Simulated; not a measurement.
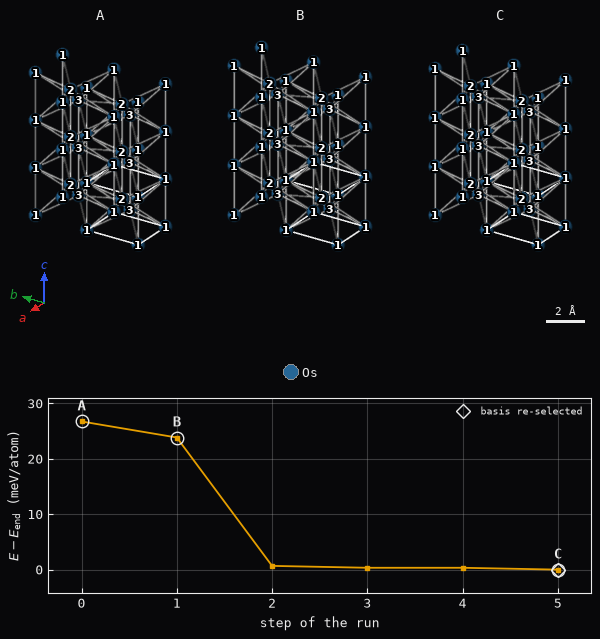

Frames of a relaxation of solid Os (a generated structure, set up in P6/mmm), marked on the history of the run. Style: ball-and-stick. Shown: the cell of the calculation, repeated 1 × 2 × 3 with one cell outlined, from a free direction.

Phase: omega (AlB2-type).

Computed with an electronic-structure code, DFT, r2SCAN, plane waves (500 eV) with PAW, scalar-relativistic.

The input:
```yaml
crystal:
  lattice:
    - [4.2920416892, 0.0, 0.0]
    - [-2.1460208446, 3.717017137, 0.0]
    - [0.0, 0.0, 2.6310215555]
  atoms:
    - { symbol: Os, position: [0.0, 0.0, 0.0] }
    - { symbol: Os, position: [0.3333333333, 0.6666666667, 0.5] }
    - { symbol: Os, position: [0.6666666667, 0.3333333333, 0.5] }
hamiltonian:
  xc: r2scan
  pseudopotentials:
    kind: paw
    paw:
      Os: "pseudopotentials/Os.paw"
basis:
  ecutwfc: 500
  fft_grid_basis: typed
kpoints:
  mp_grid: { grid: [9, 9, 12], shift: [0, 0, 0] }
magnetization:
  spin_polarized: false
scf:
  occupations: { method: fermi_dirac, width: 0.1 }
relax:
  max_steps: 60
  f_tol: 0.01
  cell: {}
```

Command:
```bash
dft run input.yaml --threads 1 --pin off --max-ram 3584MiB --backend cpu --events-out ev --progress --plain --runs-dir out
```

Question: What happens along the run?

Answer: The energy falls by 26.8 meV per atom in 4 accepted moves (5 points after the start). All forces vanish by symmetry, so only the cell relaxes. Pressure: 11.78 GPa at the start and 0.01 GPa at the end. The SCF was repeated once at an unchanged geometry on a basis and grid sized afresh for the cell, which shifted the energy by 0.3 meV per atom at most. The atoms keep their places relative to the cell (all moves are under 0.005 Å). The drawn cell changes as follows: a = b 4.292 → 4.296 Å (+0.1 %), c 2.631 → 2.704 Å (+2.8 %); the volume changes by +3.0 %. Some distances before and after: Os1–Os1 2.631 → 2.704 Å, Os1–Os2 2.806 → 2.825 Å. The space group stays P6/mmm (No. 191). Energy changes below include the shifts from bases selected anew. From step 0 to 1: volume +6.7 %, energy −2.9 meV per atom. From step 1 to 5: volume −3.5 %, energy −23.9 meV per atom.

```tsv
step	E − E(0), meV/atom	pressure, GPa	volume, Å³/atom	note
0	0.00	11.78	13.991	
1	-2.90	-12.63	14.933	
2	-26.08	-1.60	14.467	
3	-26.42	0.09	14.404	
4	-26.42	0.00	14.408	
5	-26.75	0.01	14.408	same geometry, new basis
```

Cost: the r2SCAN relaxation behind this (3 atoms in its input) needed 1.7 min on one thread of Intel Xeon Platinum 8259CL (Skylake/Cascade Lake). The host was shared, and the program was a development build.
